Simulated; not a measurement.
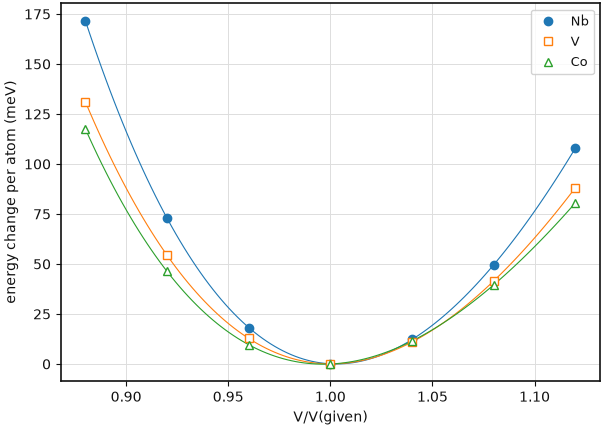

The picture above shows the energy change per atom against V/V(given), with one curve for each element, for Co, Nb and V (all in space group Im-3m (No. 229)).

Calculation: plane-wave DFT, scalar-relativistic PAW made under PBE with cores redone for the functional, no dispersion; the given relaxed cell is scaled uniformly, energy at zero smearing counts from the unscaled cell, pressure at the given Fermi-Dirac smearing is positive in compression. Level: RPBE, spin-polarised.

wave cutoff 420 eV; smearing width 0.05 eV.

Settings that differ: Nb: k mesh 22×22×22; V: k mesh 24×24×24; Co: k mesh 17×17×17; V(given) differs: Nb 18.40 Å³/atom, V 13.77 Å³/atom, Co 11.45 Å³/atom.

> Order the curves by fitted bulk modulus, smallest first.

Nb 163, V 172, Co 187 GPa.

Keep in mind: search for a lower magnetic state is off (Co).

Cost: 21 timed runs behind this (RPBE equation of state) needed 2.5 to 8.2 s of wall time each (median 3.1 s), on 2 to 4 threads (processor not recorded). The program was a development build.
